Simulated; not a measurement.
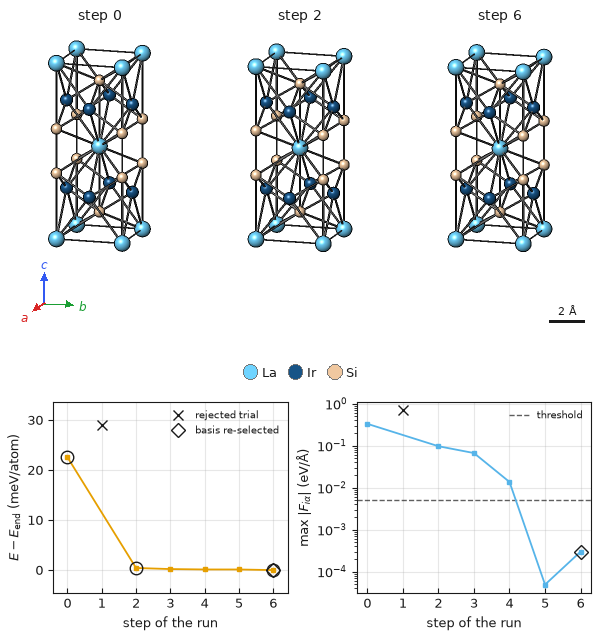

Frames of a relaxation of a crystal of LaSi$_{2}$Ir$_{2}$ (a generated structure, set up in I4/mmm), marked on the history of the run. Style: ball-and-stick. Shown: the conventional cell (2 times the calculation's cell), slightly off an axis. Lengths and directions refer to the drawn axes.

Computed with DFT PBE, scalar-relativistic, plane waves, PAW.

The input:
```yaml
crystal:
  lattice:
    - [-2.02311507, 2.02311507, 5.29815779]
    - [2.02311507, -2.02311507, 5.29815779]
    - [2.02311507, 2.02311507, -5.29815779]
  atoms:
    - { symbol: La, position: [0.0, 0.0, 0.0] }
    - { symbol: Ir, position: [0.75, 0.25, 0.5] }
    - { symbol: Ir, position: [0.25, 0.75, 0.5] }
    - { symbol: Si, position: [0.374, 0.374, 0.0] }
    - { symbol: Si, position: [0.626, 0.626, 0.0] }
basis:
  ecutwfc: 420
kpoints:
  mp_grid: { grid: [10, 10, 10] }
hamiltonian:
  xc: pbe
scf:
  occupations: { method: gaussian, width: 0.05 }
output:
  forces: true
  stress: true
  eigenvalues: true
  write_density: true
  write_potential: true
  elf: true
  volumetric_format: npy
relax:
  adjacent_minimum: "off"
  f_tol: 0.005
  max_steps: 80
  cell: { stress_tol: 0.05 }
```

Command:
```bash
dft run input.yaml --threads 8 --pin off --max-ram 14336MiB --backend cpu --events-out ev --progress --plain --runs-dir out
```

### Describe the path.

The largest moves relative to the cell, 0.017 Å, are those of Si4 and Si5. Si4 goes along −c. La and Ir stay in place. The volume changes by +2.5 %, with a = b 4.046 → 4.141 Å (+2.4 %), c 10.596 → 10.368 Å (−2.2 %). Some distances before and after: La1–Si4 3.963 → 3.861 Å, La1–Si4 (another image) 3.157 → 3.214 Å, Ir2–Si4 2.412 → 2.428 Å, La1–Ir2 3.333 → 3.318 Å. The space group stays I4/mmm (No. 139). The energy falls by 22.6 meV per atom in 4 accepted moves (6 points after the start). Largest force component: 0.33 eV/Å at the start, 0.0003 eV/Å at the end. Pressure: 4.81 GPa at the start and 0.01 GPa at the end. The line search rejected the trial step at point 1 of the run, counted from 0. The SCF was repeated once at an unchanged geometry on a basis and grid sized afresh for the cell, which shifted the energy by 0.1 meV per atom at most. Cost: 11 s on 8 threads of Intel(R) Xeon(R) 6975P-C (Granite Rapids), on a shared host, peak memory 0.77 GiB. Energy changes below include the shifts from bases selected anew. From step 0 to 2: Si atoms move most (0.03 Å), volume +2.9 %, energy −22.1 meV per atom. From step 2 to 6: volume −0.4 %, energy −0.4 meV per atom.
